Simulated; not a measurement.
MoS2

```
Mo S
1.0
     5.94852    0.00000    0.00000
     0.00000    5.94852    0.00000
     0.00000    0.00000    5.94852
Mo S
4 8
Cartesian
  0.0000 0.0000 0.0000
  2.9743 2.9743 0.0000
  2.9743 0.0000 2.9743
  0.0000 2.9743 2.9743
  1.4871 1.4871 1.4871
  4.4614 4.4614 1.4871
  4.4614 1.4871 4.4614
  1.4871 4.4614 4.4614
  4.4614 1.4871 1.4871
  1.4871 4.4614 1.4871
  1.4871 1.4871 4.4614
  4.4614 4.4614 4.4614
```

Space group Fm-3m; a structure generated by program, which may or may not match a known phase; spin-polarised.

Theory: DFT PBE, scalar-relativistic, plane waves, PAW.

Core electrons are frozen (PAW), and the valence fields are smoothed inside the atomic spheres.

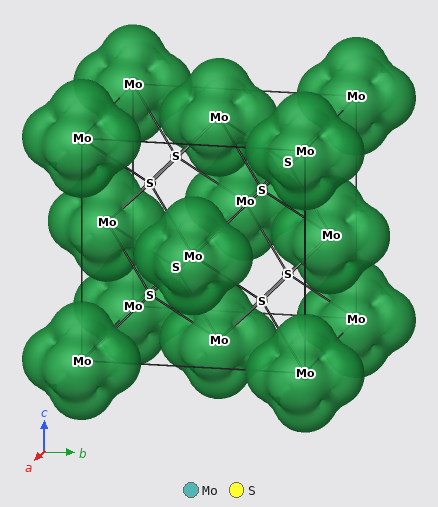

Figure 1. Isosurface of the spin density (up minus down) at +0.04 e/Å³ (green), seen slightly off an axis. Sticks mark near contacts.

Where is the spin, and how is it ordered?

The largest spin moments sit on Mo: +1.4 μB (×4) in one cell of 12 atoms: parallel main moments, as they must be, since the calculation's own cell holds one magnetic site. The cell of the calculation (3 atoms) carries 1.9 μB of net spin moment.

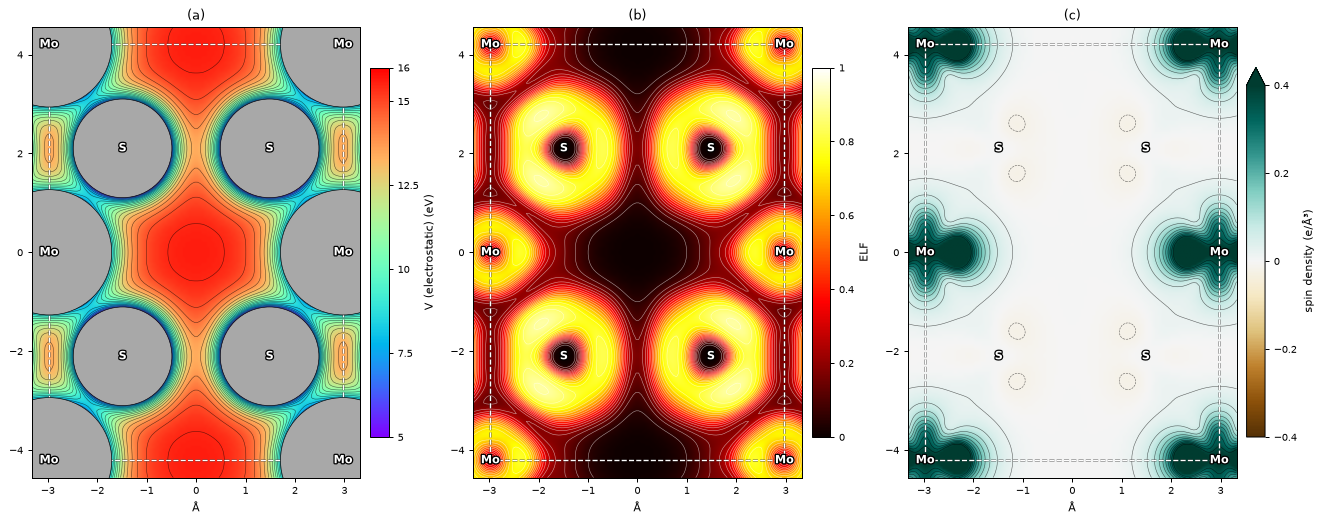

Figure 2. (a) electrostatic potential (local pseudopotential plus Hartree) felt by an electron; (b) ELF; (c) magnetisation density (up minus down) on the (110) plane of the conventional cell. Grey discs cover the atomic cores in the potential map.

Describe what can be read from this map.

The section cuts through Mo and S sites. Mo–S (2.58 Å): the ELF peaks at about 0.90 in the valence shell of S, 0.8 Å from its nucleus, and is about 0.45 at the midpoint. The features right at Mo lie inside the PAW spheres, where the map follows smoothed inner orbitals and isn't to be read closely.

Does the calculation give a band gap?

It has no gap at the Fermi level in this calculation; for some compounds with open d or f shells that is a failure of the functional, or of the magnetic order tried, and not a property.

The PBE cell relaxation behind this (3 atoms in its input) needed 33 s on one thread of Arm Neoverse V2, with a peak memory of 0.45 GiB. Command: `dft run input.yaml --threads 1 --pin off --max-ram 2048MiB --backend cpu --events-out ev --progress --plain --runs-dir out`. The host was shared, and the program was a development build.
